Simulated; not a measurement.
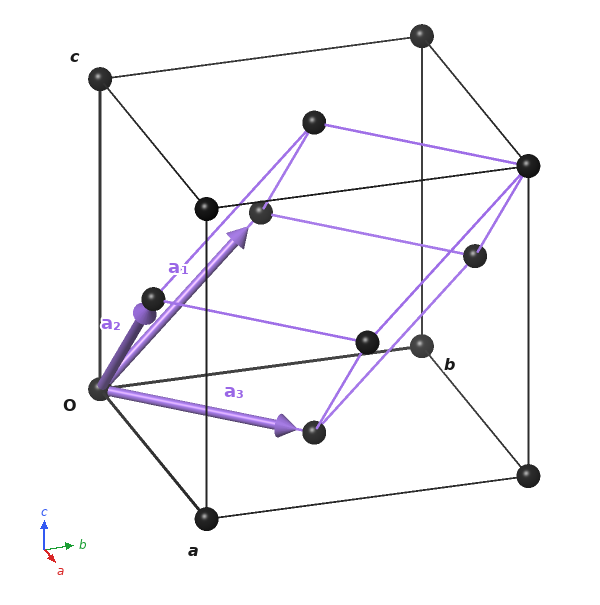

Crystal: ZnSe, the input geometry of an electronic-structure calculation (not necessarily at equilibrium); the starting structure was generated, so it need not be a known form of this composition. The conventional cell (thin) and a primitive cell (coloured, vectors a₁, a₂, a₃), with the lattice points alone. Symmetry computed with spglib at a tolerance of 0.002 Å; standard conventional cell.

a = 5.665 Å, b = 5.665 Å, c = 5.665 Å, α = 90.00°, β = 90.00°, γ = 90.00°.

What is the centring, and how are the primitive vectors built?

Answer. F, face-centred cubic, with lattice points at (0, 0, 0), (1/2, 1/2, 0), (1/2, 0, 1/2), (0, 1/2, 1/2). a₁ = 1/2 b + 1/2 c; a₂ = 1/2 a + 1/2 c; a₃ = 1/2 a + 1/2 b.

Give the primitive cell's size and content.

Answer. Edges 4.006, 4.006, 4.006 Å; angles 60.00°, 60.00°, 60.00°; volume 45.45 Å³, 1/4 of the conventional cell; 2 of its 8 atoms.

Run time: the run behind this (2 atoms in its input) took 6.5 s (wall time) on 2 threads of Arm Neoverse V2, with a peak memory of 0.31 GiB. The host was shared with other jobs. The program was a development build.
